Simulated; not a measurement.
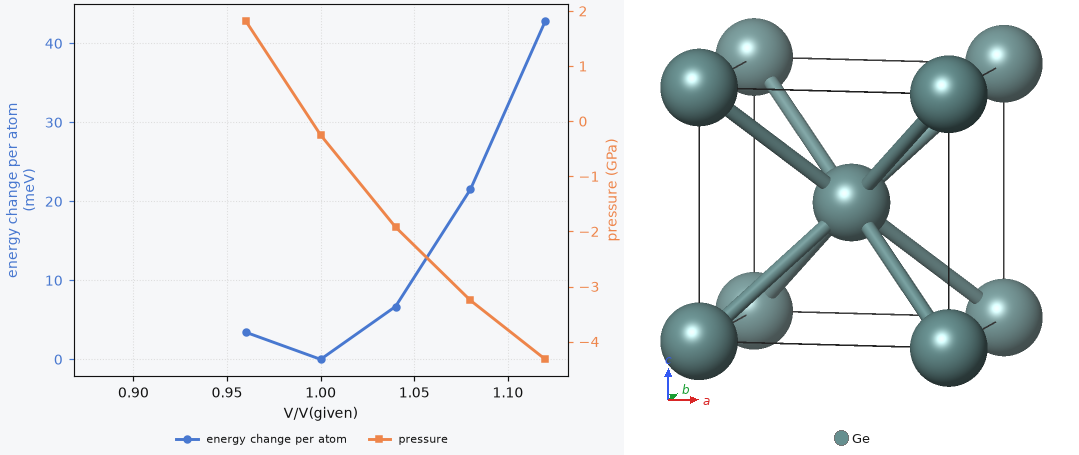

The plot gives the computed energy change per atom and pressure against V/V(given) for Ge, space group Im-3m (No. 229). The conventional cell is drawn beside the plot.

Cell as given: a = 3.036 Å, b = 3.036 Å, c = 3.036 Å, α = 109.47°, β = 109.47°, γ = 109.47°; 1 atom.

Computed with an electronic-structure code: plane-wave DFT, scalar-relativistic PAW made under PBE with cores redone for the functional, no dispersion; the given relaxed cell is scaled uniformly, energy at zero smearing counts from the unscaled cell, pressure at the given Fermi-Dirac smearing is positive in compression. Level: BLYP, no spin polarisation.

wave cutoff 420 eV; smearing width 0.1 eV; k mesh 14×14×14.

V(given) is 21.55 Å³/atom.

The points at V/V(given) 0.88 and 0.92 are left out of the plot. What values does the calculation give there?

| V/V(given) | energy change per atom (meV) | pressure (GPa) |
| --- | --- | --- |
| 0.88 | 51.27 | 7.64 |
| 0.92 | 19.48 | 4.40 |

Run times: 7 timed runs behind this (BLYP equation of state) took 0.67 to 1.1 s of wall time each (median 0.8 s), on 2 threads (processor not recorded). The program was a development build.
